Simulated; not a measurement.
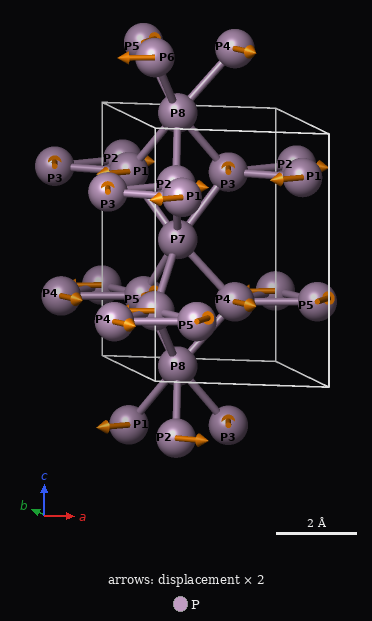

This is a relaxation of crystalline P (a generated structure, set up in P-6c2) (coarse preliminary run). The starting structure is drawn; orange arrows show the displacements (the part carried along by the change of the cell is left out), 2 times their true length.

A ball-and-stick model of the cell of the calculation, seen slightly off an axis.

Method: DFT PBE, scalar-relativistic, plane waves, PAW.

Input
```yaml
crystal:
  lattice:
    - [4.48958879, 0.0, 0.0]
    - [-2.24479439, 3.88809794, 0.0]
    - [0.0, 0.0, 6.4620313]
  atoms:
    - { symbol: P, position: [0.08915166, 0.78869931, 0.75] }
    - { symbol: P, position: [0.21130069, 0.30045235, 0.75] }
    - { symbol: P, position: [0.69954765, 0.91084834, 0.75] }
    - { symbol: P, position: [0.69954765, 0.78869931, 0.25] }
    - { symbol: P, position: [0.21130069, 0.91084834, 0.25] }
    - { symbol: P, position: [0.08915166, 0.30045235, 0.25] }
    - { symbol: P, position: [0.33333333, 0.66666667, 0.5] }
    - { symbol: P, position: [0.33333333, 0.66666667, 0.0] }
basis:
  ecutwfc: 420
kpoints:
  mp_grid: { grid: [6, 6, 4] }
hamiltonian:
  xc: pbe
scf:
  occupations: { method: gaussian, width: 0.1 }
  lower_state_search: "off"
output:
  forces: true
  stress: true
  eigenvalues: true
relax:
  adjacent_minimum: "off"
  f_tol: 0.04
  max_steps: 70
  cell: { stress_tol: 0.4 }
```

Command:
```bash
dft run input.yaml --threads 1 --pin off --max-ram 2560MiB --backend cpu --events-out ev --progress --plain --runs-dir out
```

### What happened in the run?

The largest moves relative to the cell, 0.48 Å, are those of P1, P2, P3, P4, P5 and P6. P6 goes along [−3 −1 0]. The drawn cell changes as follows: a = b 4.490 → 4.842 Å (+7.9 %), c 6.462 → 6.460 Å (0.0 %); the volume changes by +16.3 %. Among the contacts that change: P1–P2 2.512 → 3.183 Å, P1–P2 (another image) 3.420 → 2.930 Å, P1–P7 2.171 → 2.447 Å, P1–P2 (another image) 2.078 → 2.336 Å. Bond angles that change, for instance: P1–P7–P6 128.1° → 104.9°, P2–P1–P7 113.1° → 91.4°, P1–P7–P4 154.7° → 171.3°. The space group stays P-6c2 (No. 188). The energy falls by 733 meV per atom in 12 accepted moves (14 points after the start). The largest force component goes from 1.2 to 0.0044 eV/Å. The pressure goes from 43.37 to 0.23 GPa. The line search rejected the trial step at point 11 of the run, counted from 0. At 1 point the geometry stayed and the basis and grid were re-selected for the new cell (energy shift of 1.9 meV per atom at most each time).

Run time: the PBE cell relaxation behind this (8 atoms in its input) took 4.9 min on one thread of Intel Xeon at 2.5 GHz (Skylake/Cascade Lake), with a peak memory of 0.37 GiB. The host was shared, so the time is rough. The program was a development build.
